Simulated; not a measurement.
Geometry relaxation, with input and output: Ru

Ru (Im-3m, 1 atom in the cell), computed with DFT PBEsol, scalar-relativistic, plane waves, PAW, no spin polarisation.

The structure was built on a prototype by a generator; it need not be a known phase. Figures and captions count atoms from 1; the log counts them from 0 in places.

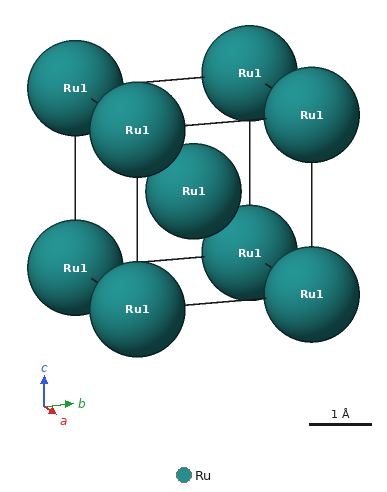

Figure 1. The input geometry (spheres-only view of the cell 2 times as large as that of the calculation, set on its symmetry axes, seen slightly off an axis; atoms are numbered from 1 in the order of the input).

Results in brief

- outcome: converged
- space group (tolerance 0.01 Å): Im-3m (229)
- electrons treated: 16
- free energy: −5815.8421 eV
- Fermi energy: 23.173 eV
- gap on the k-point mesh: none (metallic)
- pressure: 0.00 GPa
- final volume: 13.75 Å³
- largest force (length of the vector) at the end: under 0.001 eV/Å
- final cell: a = 2.614 Å, b = 2.614 Å, c = 2.614 Å, α = 109.47°, β = 109.47°, γ = 109.47°
- hardware: 1 thread of Intel Xeon @ 2.70GHz, 189 GiB of memory available, shared host
- wall time: 14 s
- peak memory: 0.36 GiB

Input file
```yaml
crystal:
  lattice:
    - [-1.5086892473, 1.5086892473, 1.5086892473]
    - [1.5086892473, -1.5086892473, 1.5086892473]
    - [1.5086892473, 1.5086892473, -1.5086892473]
  atoms:
    - { symbol: Ru, position: [0.0, 0.0, 0.0] }
basis:
  ecutwfc: 420
kpoints:
  mp_grid: { grid: [20, 20, 20] }
hamiltonian:
  xc: pbesol
scf:
  occupations: { method: gaussian, width: 0.1 }
output:
  forces: true
  stress: true
  eigenvalues: true
  write_density: true
  write_potential: true
  elf: true
  volumetric_format: npy
relax:
  adjacent_minimum: "off"
  f_tol: 0.005
  max_steps: 80
  cell: { stress_tol: 0.05 }
```

Run as:
```bash
dft run input.yaml --threads 1 --pin off --max-ram 2560MiB --backend cpu --events-out ev --progress --plain --runs-dir out
```

Output
```
Engine: dft, x86_64-unknown-linux-gnu
Pseudopotentials: kind: paw
Pseudopotential: Ru, paw, valence charge 16, recommended cutoff 420 eV (normal), Ru.paw
Functional definition: PBEsol
  exchange = pbesol_x
  correlation = pbesol_c
Crystal: 1 atoms, lattice volume = 13.736 Å³
Basis set: ecut = 420 eV, 249 PW (Γ), exchange–correlation on 36×36×36 points (8 copies of the dense FFT grid, shifted against one another)
Bands: 12, of which v1, the nominal top of the filled ones, is band 8 counted from 1 (7 counted from 0)
Symmetry: 48 space group operations
Space group: Im-3m (ITA 229), of the structure as read, at distance tolerance 2.4e-5 Å
k-points: 256 of 8000
Non-local potential: Ru, projectors of the file, l = 0: 3, l = 1: 2, l = 2: 2, l = 3: 1
PAW form: soft (Blöchl's): semilocal exchange-correlation on the pseudo side does not see the compensation charge
PAW frozen core: Ru, regenerated for the run's functional, and the local potential with it (the file was generated under x = pbe(κ = 0.804, μ = 0.2195149727645171), c = pbe(β = 0.06672455060314922))
PAW one-centre angular grid: Ru, 590 points (default); XC on 64 Gauss nodes
Initial density: superposition of atomic densities (neutral atoms: chi_scale 0, normalization atom), corrected by the library's trained network
Initial wavefunctions: pseudopotential atomic-orbital guess
Functional: x = pbesol(κ = 0.804, μ = 0.12345679012345678), c = pbesol(β = 0.046)
SCF iter   1: F=—  HF=-5815.845281 eV  |F-HF|=—  |Δ(HF+E_count)|=         —  Δρ=9.38e-3  dr2=8.50e-3  ethr=1.77e-3  ⟨swp⟩=5.0  Hψ=16880  notcnv=0
preconditioner: auto → none  [metal: Δε(μ)=0.005 eV  Ē_g=11.224 eV  σ=0.100 eV  W_gap=0.03  n_scr=0 (ndim 8)  ℏωp=28.3 eV  f_vac=0.000  D(μ)=2.05/eV (n_scr^D=42)]
SCF iter   2: F=—  HF=-5815.842139 eV  |F-HF|=—  |Δ(HF+E_count)|=   3.14e-3  Δρ=2.78e-3  dr2=3.18e-4  ethr=5.31e-5  ⟨swp⟩=2.4  Hψ=7408  notcnv=0
SCF iter   3: F=—  HF=-5815.842112 eV  |F-HF|=—  |Δ(HF+E_count)|=   2.69e-5  Δρ=1.38e-3  dr2=5.03e-5  ethr=1.99e-6  ⟨swp⟩=2.6  Hψ=4779  notcnv=0
SCF iter   4: F=—  HF=-5815.842132 eV  |F-HF|=—  |Δ(HF+E_count)|=   2.00e-5  Δρ=2.03e-4  dr2=1.02e-6  ethr=3.14e-7  ⟨swp⟩=1.0  Hψ=3054  notcnv=0
iter 5 did not close the SCF: its close was put off for the readings that it lacked (scf_convergence_deferred on its scf_iter line)
SCF iter   5: F=-5815.842133 eV  HF=-5815.842133 eV  |F-HF|=4.53e-9  |Δ(HF+E_count)|=   8.80e-7  Δρ=2.30e-5  dr2=2.74e-8  ethr=6.37e-9  ⟨swp⟩=2.2  Hψ=4922  notcnv=0
SCF iter   6: F=-5815.842133 eV  HF=-5815.842133 eV  |F-HF|=1.81e-10  |Δ(HF+E_count)|=   3.22e-9  Δρ=2.27e-6  dr2=3.41e-10  ethr=1.71e-10  ⟨swp⟩=5.2  Hψ=16196  notcnv=0
SCF 1 converged in 6 iterations: F = -5815.842133 eV  dr2 = 3.41e-10
  greatest PAW one-centre occupation: 0.998 electrons in one spin orbital (limit 2), on the Ru atom at site 0 (counted from 0), in its partial waves of l = 0
relax step   1: F+E_penalty+E_count = -5815.84213283 eV  Δ(F+E_penalty+E_count) = +0.000e0 eV  max|allowed force component| = 0.000e0 eV/Å  Δτ_max = 0.0000 Å  P = +0.313 GPa  Ω = 13.736 Å³  (6 SCF iters, dr2 threshold 1.00e-7 eV, accepted)
Crystal: 1 atoms, lattice volume = 13.764 Å³
Initial density: handed on by an earlier stage of this run
Initial wavefunctions: those handed on with the density
iter 1 solved again at ethr=1.28e-8 eV; its pass at ethr=3.10e-3 eV (dr2=2.05e-6 eV) is discarded
SCF iter   1: F=—  HF=-5815.842128 eV  |F-HF|=—  |Δ(HF+E_count)|=         —  Δρ=1.53e-4  dr2=2.43e-6  ethr=1.28e-8  ⟨swp⟩=2.0  Hψ=20182  notcnv=0
preconditioner: auto → none  [metal: Δε(μ)=0.008 eV  Ē_g=11.211 eV  σ=0.100 eV  W_gap=0.04  n_scr=0 (ndim 8)  ℏωp=28.3 eV  f_vac=0.000  D(μ)=2.08/eV (n_scr^D=42)]
SCF iter   2: F=—  HF=-5815.842125 eV  |F-HF|=—  |Δ(HF+E_count)|=   3.08e-6  Δρ=7.12e-5  dr2=2.39e-7  ethr=1.28e-8  ⟨swp⟩=2.2  Hψ=4249  notcnv=0
SCF iter   3: F=-5815.842125 eV  HF=-5815.842125 eV  |F-HF|=8.61e-9  |Δ(HF+E_count)|=   1.64e-9  Δρ=2.84e-5  dr2=4.14e-8  ethr=6.25e-10  ⟨swp⟩=7.2  Hψ=16635  notcnv=0
SCF 2 converged in 3 iterations: F = -5815.842125 eV  dr2 = 4.14e-8
relax step   2: F+E_penalty+E_count = -5815.84212463 eV  Δ(F+E_penalty+E_count) = +8.199e-6 eV  max|allowed force component| = 0.000e0 eV/Å  Δτ_max = 0.0000 Å  P = -0.316 GPa  Ω = 13.764 Å³  energy of the carried Pulay correction = -7.953e-6 eV  (3 SCF iters, dr2 threshold 1.00e-7 eV, rejected (line search))
Crystal: 1 atoms, lattice volume = 13.750 Å³
iter 1 solved again at ethr=2.11e-9 eV; its pass at ethr=3.10e-3 eV (dr2=3.37e-7 eV) is discarded
SCF iter   1: F=—  HF=-5815.842145 eV  |F-HF|=—  |Δ(HF+E_count)|=         —  Δρ=5.72e-5  dr2=4.16e-7  ethr=2.11e-9  ⟨swp⟩=2.0  Hψ=20198  notcnv=0
preconditioner: auto → none  [metal: Δε(μ)=0.007 eV  Ē_g=11.221 eV  σ=0.100 eV  W_gap=0.04  n_scr=0 (ndim 8)  ℏωp=28.3 eV  f_vac=0.000  D(μ)=2.08/eV (n_scr^D=42)]
SCF iter   2: F=—  HF=-5815.842142 eV  |F-HF|=—  |Δ(HF+E_count)|=   2.75e-6  Δρ=2.25e-5  dr2=2.75e-8  ethr=2.11e-9  ⟨swp⟩=2.4  Hψ=4692  notcnv=0
SCF iter   3: F=—  HF=-5815.842142 eV  |F-HF|=—  |Δ(HF+E_count)|=   4.83e-9  Δρ=9.51e-6  dr2=4.42e-9  ethr=1.72e-10  ⟨swp⟩=2.8  Hψ=5068  notcnv=0
SCF iter   4: F=—  HF=-5815.842142 eV  |F-HF|=—  |Δ(HF+E_count)|=  3.23e-10  Δρ=1.21e-6  dr2=6.17e-11  ethr=2.76e-11  ⟨swp⟩=1.1  Hψ=3202  notcnv=0
SCF iter   5: F=-5815.842142 eV  HF=-5815.842142 eV  |F-HF|=1.82e-12  |Δ(HF+E_count)|=  3.64e-11  Δρ=8.54e-8  dr2=4.31e-13  ethr=1.00e-12  ⟨swp⟩=4.9  Hψ=11165  notcnv=0
SCF 3 converged in 5 iterations: F = -5815.842142 eV  dr2 = 4.31e-13
relax step   3: F+E_penalty+E_count = -5815.84214230 eV  Δ(F+E_penalty+E_count) = -9.471e-6 eV  max|allowed force component| = 0.000e0 eV/Å  Δτ_max = 0.0000 Å  P = -0.000 GPa  Ω = 13.750 Å³  energy of the carried Pulay correction = -3.960e-6 eV  (5 SCF iters, accepted)
Initial wavefunctions: pseudopotential atomic-orbital guess (no wavefunctions were taken with the density)
iter 1 solved again at ethr=9.01e-8 eV; its pass at ethr=3.10e-3 eV (dr2=1.44e-5 eV) is discarded
SCF iter   1: F=—  HF=-5815.842149 eV  |F-HF|=—  |Δ(HF+E_count)|=         —  Δρ=2.27e-6  dr2=1.01e-10  ethr=9.01e-8  ⟨swp⟩=3.0  Hψ=26133  notcnv=0
eigensolver tolerance schedule: the retry pair's looser diagonalisation over-reported the residual by 143511.11 of it (diagonalisation noise at an unbounded share of the residual, at the tolerance the schedule requests for it); recorded, not acted on — ethr = c·dr2/N_el stays at c = 1.0e-1
SCF iter   2: F=—  HF=-5815.842147 eV  |F-HF|=—  |Δ(HF+E_count)|=   2.03e-6  Δρ=1.23e-6  dr2=3.03e-11  ethr=1.00e-12  ⟨swp⟩=2.9  Hψ=6070  notcnv=0
SCF iter   3: F=-5815.842147 eV  HF=-5815.842147 eV  |F-HF|=4.55e-12  |Δ(HF+E_count)|=  6.37e-12  Δρ=3.07e-7  dr2=5.97e-12  ethr=1.00e-12  ⟨swp⟩=5.8  Hψ=14936  notcnv=0
SCF 4 converged in 3 iterations: F = -5815.842147 eV  dr2 = 5.97e-12
relax step   4: F+E_penalty+E_count = -5815.84214683 eV  Δ(F+E_penalty+E_count) = -4.532e-6 eV  max|allowed force component| = 0.000e0 eV/Å  Δτ_max = 0.0000 Å  P = -0.001 GPa  Ω = 13.750 Å³  stress off target by 9.14e-4 GPa  SCF on the basis re-selected at this cell (its energy is not comparable with the rows above)  (3 SCF iters)
```

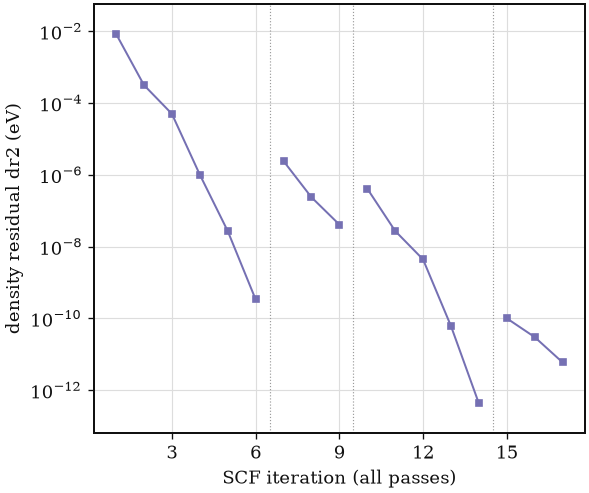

Figure 2. Convergence of the self-consistent field: density residual dr2 against the SCF iteration. The dotted lines part the SCF passes of the relaxation: geometry steps, rejected trials and re-solves on a re-selected basis. The passes take 6, 3, 5 and 3 iterations.

```
basis re-selected at this cell: Δ(F+E_penalty+E_count) = -4.532e-6 eV, ΔP = -0.001 GPa vs the last step (what re-selecting the basis moved, of the pressure what is left beyond the Pulay correction that the steps carried, after the strain that the cell walked since its last selection, with what the two solves' SCF thresholds leave and, on support functions, any second-order correction that the steps lacked; it is no measure of the basis error at this ecutwfc). This SCF's stress stands 9.14e-4 GPa from its target on what of the cell is left free (relax.cell.stress_tol is 5.00e-2 GPa) and its largest allowed force component is 0.00e0 eV/Å (relax.f_tol is 5.00e-3 eV/Å): within both
SCF converged after 3 iterations
Free energy (F): -5815.842147 eV
Harris-Foulkes:  -5815.842147 eV  (|F-HF|=4.55e-12)
Internal energy: -5815.831765 eV  (E = F + TS)
E sigma→0 (E₀):  -5815.836956 eV
Entropy (-TS):   -0.010382 eV (-10.382 meV/atom)
Fermi energy:    23.173320 eV
--- Per-component energies (eV) ---
  E_band       = -58.303777
  E_kinetic    = 514.395781
  E_local      = -1272.723340  (includes V_loc(G=0)·N_el)
  E_nonlocal   = 345.805464
  E_hartree    = 407.727804
  E_xc         = -189.250184
  E_vxc        = -238.382933  (∫ρ·V_xc dr)
  E_paw        = -3399.769788  (= ΣΔE_a)
  E_vpaw       = -222.854058  (= ΣTr[D̂ρ^β])
  E_aug_tail   = -0.000212  (compensation charges beyond the density's cutoff)
  E_ewald      = -2222.270586
  E_core_change = 0.253296  (= ΣΔE_core)
  E_smearing   = -0.010382  (= −TS)
  E_closure    = 0.000000  (closes the sum)
  Σ components = -5815.842147   (vs F -5815.842147, Δ=0.00e0)
--- Forces (eV/Å), atoms counted from 1 ---
  atom   1  Ru    -0.00000000     0.00000000     0.00000000
  max |Σ_I F_I| component: 1.15e-31 eV/Å
--- Stress (GPa, compression-positive) ---
       -0.000914      -0.000000       0.000000
       -0.000000      -0.000914      -0.000000
        0.000000      -0.000000      -0.000914
  P = ⅓ Tr σ = -0.0009 GPa (-0.009 kbar)
--- Band table (eV; the first three rows and the last of 256) ---
  k-point 0: bands = ["-49.9013", "-19.3110", "-19.3110", "-19.3110", "15.0328", "20.3026", "20.3026", "20.3026", "23.0774", "23.0774", "40.0381", "40.0381"]
  k-point 1: bands = ["-49.8968", "-19.3379", "-19.3196", "-19.3111", "15.1449", "20.2498", "20.2994", "20.3997", "23.0058", "23.0804", "40.1029", "40.1720"]
  k-point 2: bands = ["-49.8836", "-19.4155", "-19.3446", "-19.3114", "15.4688", "20.1000", "20.2827", "20.6874", "22.8317", "23.0915", "40.2492", "40.4902"]
  k-point 255: bands = ["-49.5781", "-20.0487", "-20.0487", "-20.0487", "16.7368", "16.7368", "25.0612", "25.0612", "25.0612", "32.5075", "32.5075", "32.5075"]
--- Relaxed structure (3 steps of the walk, 2 accepted, 1 SCFs on fresh bases) ---
  F+E_penalty+E_count = -5815.84214683 eV   max|allowed force component| = 0.000e0 eV/Å   (the final SCF, on the basis selected at the relaxed cell)
  cell:  # Å, volume = 13.7497 Å³
    - [-1.5091928929730996, 1.5091928929730996, 1.5091928929730996]
    - [1.5091928929730996, -1.5091928929730996, 1.5091928929730996]
    - [1.5091928929730996, 1.5091928929730996, -1.5091928929730996]
  atoms:
    - { symbol: Ru, position: [0.0, 0.0, 0.0] }
```

Trajectory as extended XYZ (Å, eV, eV/Å), 4 frames, from step=1 to step=4
```
1
Lattice="-1.5087 1.5087 1.5087 1.5087 -1.5087 1.5087 1.5087 1.5087 -1.5087" Properties=species:S:1:pos:R:3:forces:R:3 step=1 energy=-5815.84213 pressure_GPa=0.31
Ru    0.0000    0.0000    0.0000    0.0000   0.0000   0.0000
1
Lattice="-1.5097 1.5097 1.5097 1.5097 -1.5097 1.5097 1.5097 1.5097 -1.5097" Properties=species:S:1:pos:R:3:forces:R:3 step=2 energy=-5815.84213 pressure_GPa=-0.32 accepted=F
Ru    0.0000    0.0000    0.0000    0.0000   0.0000   0.0000
1
Lattice="-1.5092 1.5092 1.5092 1.5092 -1.5092 1.5092 1.5092 1.5092 -1.5092" Properties=species:S:1:pos:R:3:forces:R:3 step=3 energy=-5815.84214 pressure_GPa=-0.00
Ru    0.0000    0.0000    0.0000    0.0000   0.0000   0.0000
1
Lattice="-1.5092 1.5092 1.5092 1.5092 -1.5092 1.5092 1.5092 1.5092 -1.5092" Properties=species:S:1:pos:R:3:forces:R:3 step=4 energy=-5815.84215 pressure_GPa=-0.00
Ru    0.0000    0.0000    0.0000    0.0000   0.0000   0.0000
```

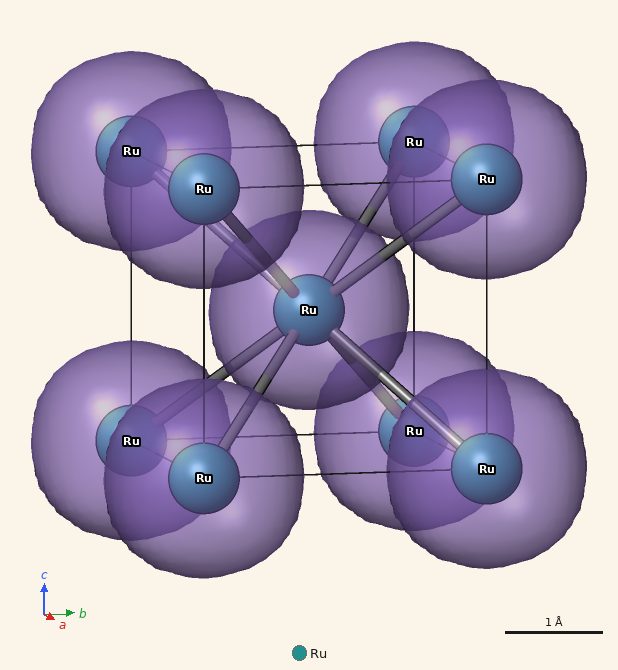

Figure 3. Isosurface of the valence charge density (pseudo) at 0.6 e/Å³ (purple), seen slightly off an axis. Sticks mark near contacts. The outline is the cell set on symmetry axes. At this value the density breaks into separate islands; it holds about 80 % of the electrons treated as valence (semicore included). It is pinched off along the Ru–Ru (2.61 Å) contacts. On the grid the lowest density along these lines, outside the cores, is 0.44 e/Å³ (Ru–Ru, 2.61 Å). The plotted fields are those of the smooth pseudo-waves, so they aren't physical inside the PAW spheres.

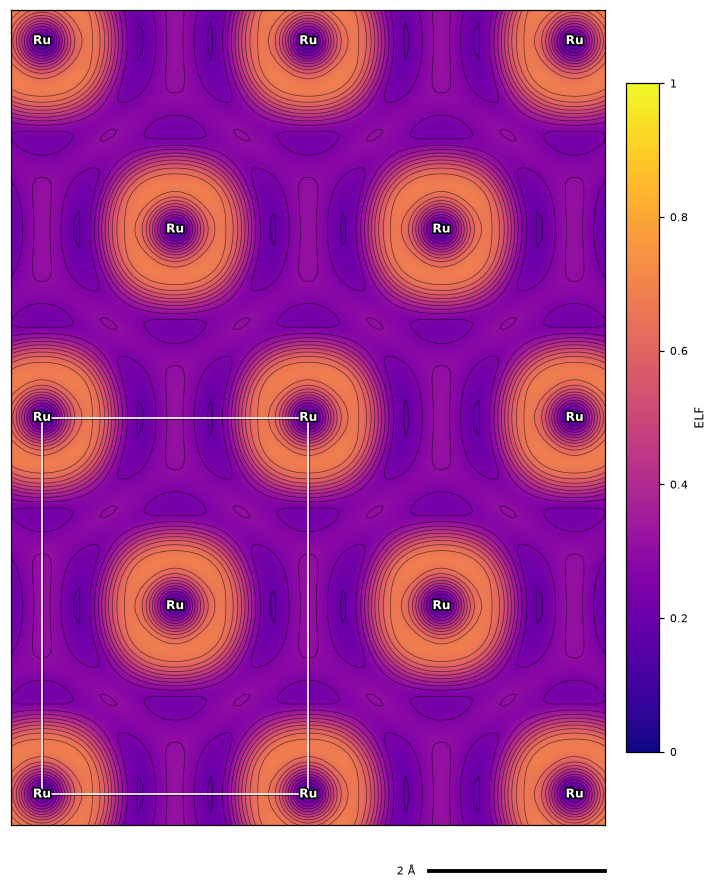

Figure 4. ELF on the (110) plane of the conventional cell. The plane passes through Ru nuclei. Ru–Ru (2.61 Å): the ELF is about 0.30 at the midpoint (no localised pair between them). The strong features right at Ru lie inside the PAW spheres (semicore, d or f shells) and say nothing about bonding.
